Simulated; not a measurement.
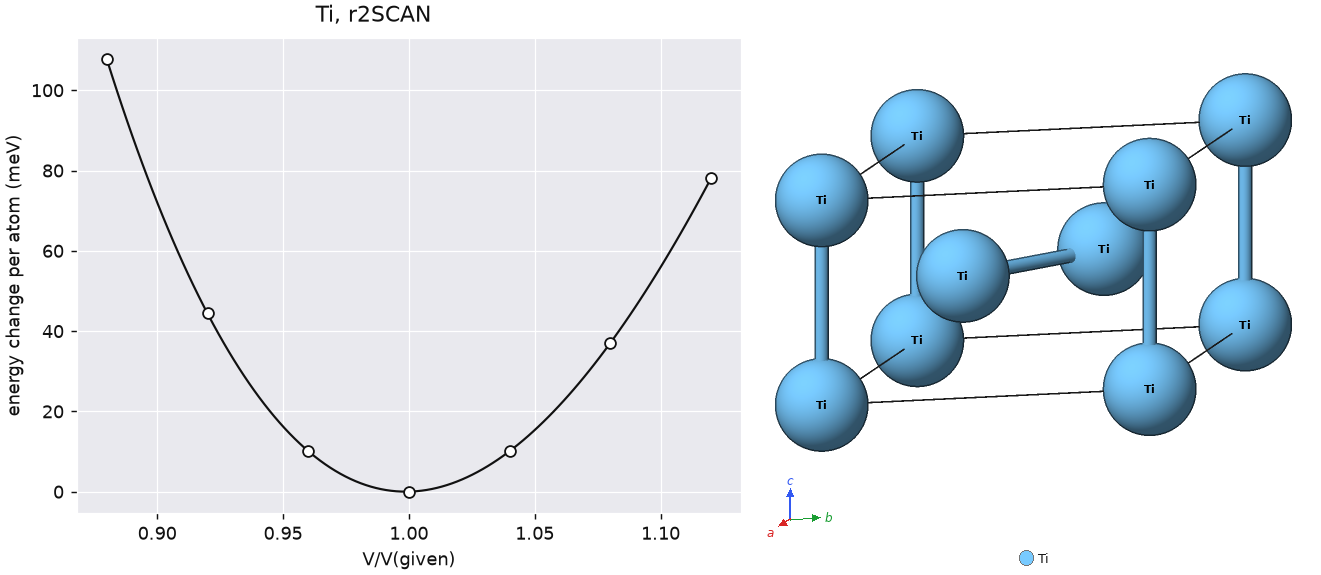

The figure shows the energy change per atom against V/V(given) for Ti, space group P6/mmm (No. 191). The conventional cell is drawn beside the plot.

Structure:
```yaml
crystal:
  lattice:
    - [4.56799, 0.00000, 0.00000]
    - [-2.28400, 3.95600, 0.00000]
    - [0.00000, 0.00000, 2.82585]
  atoms:
    - { symbol: Ti, position: [0.00000, 0.00000, 0.00000] }
    - { symbol: Ti, position: [0.33333, 0.66667, 0.50000] }
    - { symbol: Ti, position: [0.66667, 0.33333, 0.50000] }
```

How it was computed, with an electronic-structure code: plane-wave DFT, scalar-relativistic PAW made under PBE with cores redone for the functional, no dispersion; the given relaxed cell is scaled uniformly, energy at zero smearing counts from the unscaled cell, pressure at the given Fermi-Dirac smearing is positive in compression. Level: r2SCAN, no spin polarisation.

```json
{"setting": "wave cutoff", "value": "500 eV"}
{"setting": "smearing width", "value": "0.1 eV"}
{"setting": "k mesh", "value": "9×9×13"}
```

V(given) is 17.02 Å³/atom.

This calculation gives: equilibrium volume 17.00 Å³/atom and bulk modulus 119 GPa.

Now the level changes from r2SCAN to PBE, each curve being scaled from that level's own relaxed cell. The second calculation uses wave cutoff 420 eV. Predict the effect.

The equilibrium volume rises from 17.00 to 17.13 Å³/atom (+0.8 %) and the bulk modulus falls from 119 to 112 GPa (−5.9 %).

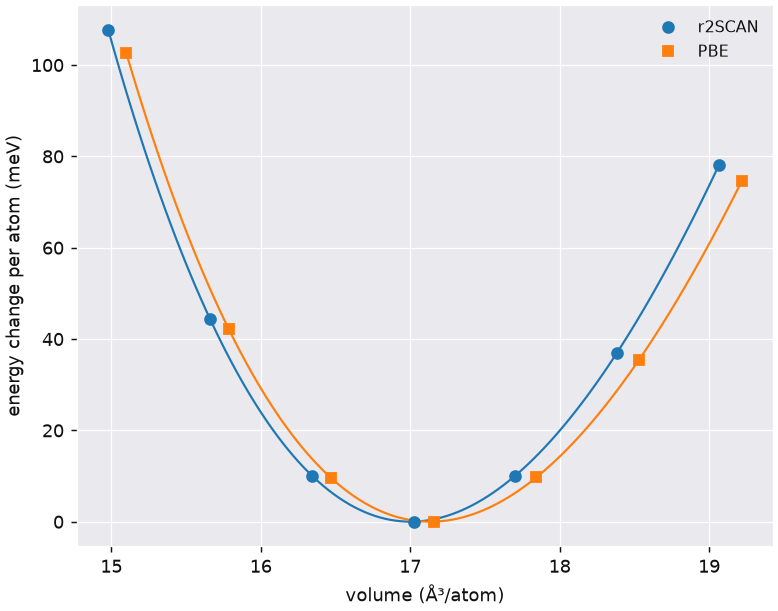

The two results together.

V0 and the bulk modulus come from third-order Birch–Murnaghan fits.

Wall times with 3 atoms in the input: PBE equation of state (7 runs), 5 to 8.5 s each; r2SCAN equation of state (7 runs), 14 to 31 s each. They ran on one thread of Intel Xeon Platinum 8259CL (Skylake/Cascade Lake). Launch command: `dft run input.yaml --threads 1 --pin off --max-ram 3584MiB --backend cpu --events-out ev --progress --plain --runs-dir out`. Each time covers all that its run computed. The hosts were shared, and the program was a development build.
